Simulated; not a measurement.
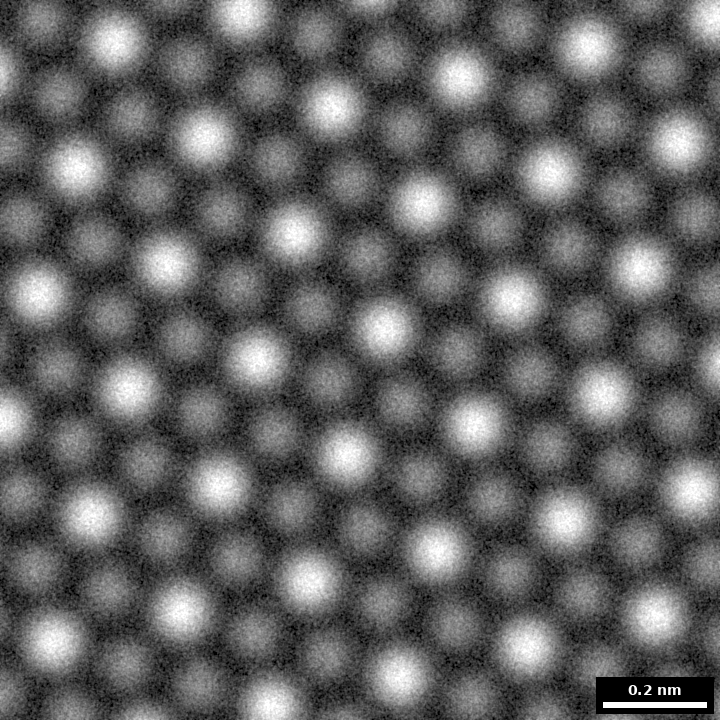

Dark-field STEM-like image of Fe (P6_3/mmc, No. 194) along [001]. The image is simulated as a sum over atoms of Z^1.8, blurred by a 0.95 Å probe (no channelling). The probe carries 15 % of its weight in a tail 2.5 times as wide. The display is stretched by a gamma of 0.65; percentages refer to the linear signal. Shot noise was added. Model: a calculation's starting geometry; the starting structure was generated, so it need not be a known form of this composition.

> What can be read from this image?

The columns repeat on a hexagonal net with a repeat of 2.56 Å (plane group p6mm). The brightest columns hold 2 Fe per repeat; in falling brightness follow 1 Fe (about 40 %). Brightness is counted from the darkest point of the image. The shortest distance between visible columns is 1.48 Å in projection. Along the beam the structure repeats every 8.59 Å (by the cell; the image doesn't show it).

Cost: the run behind this (4 atoms in its input) took 2.4 min (wall time) on one thread of Intel Xeon Platinum 8259CL (Skylake/Cascade Lake). The host was shared, and the program was a development build.
